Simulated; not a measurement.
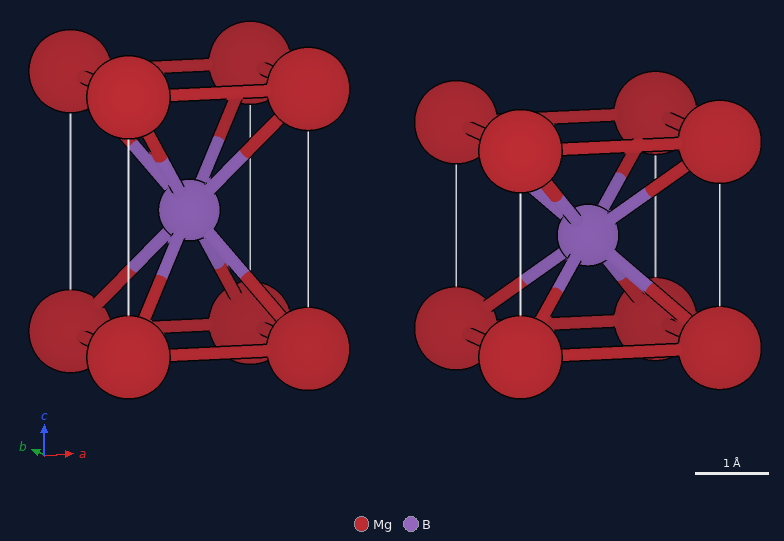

Two geometries of solid MgB (a generated structure, set up in P4/mmm), drawn at one scale. One is the start of a relaxation, the other its converged end. The picture is a ball-and-stick view of the cell of the calculation, seen slightly off an axis.

These are results of DFT PBE, scalar-relativistic, plane waves, PAW, not measurements. Set-up: plane-wave cutoff 420 eV; k-point mesh 22 × 22 × 16; occupations gaussian; smearing width 0.1 eV; no spin polarisation; cell and atoms relaxed; force threshold 0.01 eV/Å; at most 80 steps.

Question: Which one is relaxed?

Answer: The right one is the relaxed one. The atoms keep their places relative to the cell (all moves are under 0.005 Å). Cell: a = b 2.614 → 2.899 Å (+10.9 %), c 3.637 → 2.883 Å (−20.7 %). Volume −2.5 %. Near-neighbour distances that change, for instance: Mg–Mg 2.614 → 2.899 Å, B–Mg 2.593 → 2.506 Å. The space group, which depends on the tolerance, stays P4/mmm (No. 123). The energy falls by 93.7 meV per atom in 8 accepted moves (10 points after the start). All forces vanish by symmetry, so only the cell relaxes. The pressure goes from −3.92 to 0.01 GPa. The SCF was repeated twice at an unchanged geometry on a basis and grid sized afresh for the cell, which shifted the energy by 2.1 meV per atom at most.

Run time: the PBE cell relaxation behind this (2 atoms in its input) took 2.2 min of wall time on one thread of Arm Neoverse V1, with a peak memory of 0.48 GiB. Command: `dft run input.yaml --threads 1 --pin off --max-ram 2048MiB --backend cpu --events-out ev --progress --plain --runs-dir out`. The host was shared, and the program was a development build.
